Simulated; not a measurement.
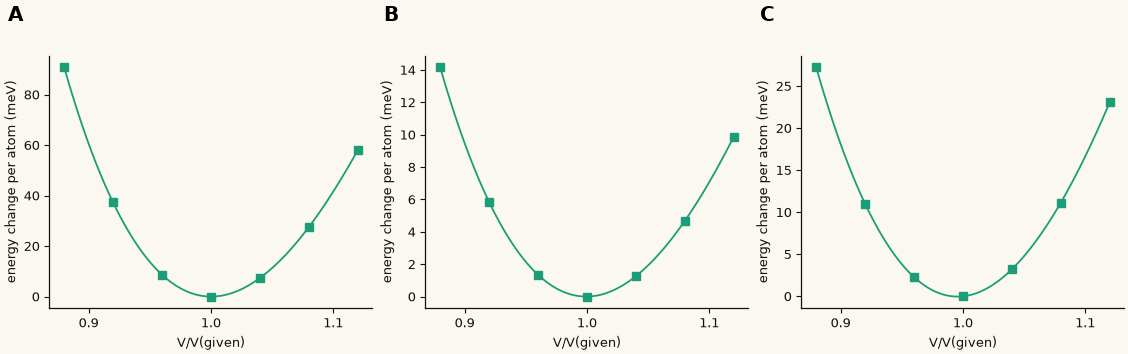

Each panel shows the energy change per atom against V/V(given) for one of these solids: Ba, Im-3m (No. 229), 63.4 Å³/atom; K, P6/mmm (No. 191), 74.2 Å³/atom; Sb, R-3m (No. 166), 31.9 Å³/atom.

Calculation: plane-wave DFT, scalar-relativistic PAW made under PBE with cores redone for the functional, no dispersion; the given relaxed cell is scaled uniformly, energy at zero smearing counts from the unscaled cell, pressure at the given Fermi-Dirac smearing is positive in compression. Level: PBE, no spin polarisation.

Which panel belongs to which solid?

Answer. A is Sb (energy change per atom from 0.00 meV to 90.91 meV, V0 31.87 Å³/atom, B0 50 GPa); B is K (energy change per atom from 0.00 meV to 14.18 meV, V0 74.17 Å³/atom, B0 3.51 GPa); C is Ba (energy change per atom from 0.00 meV to 27.26 meV, V0 63.17 Å³/atom, B0 8.78 GPa).

For Sb, limits of the calculation: bonds stretch with the cell, so the curve is stiffer than the relaxed crystal.

Timing: 21 timed runs behind this (PBE equation of state) took 4.4 to 30 s of wall time each (median 10 s), on one thread (processor not recorded). The program was a development build.
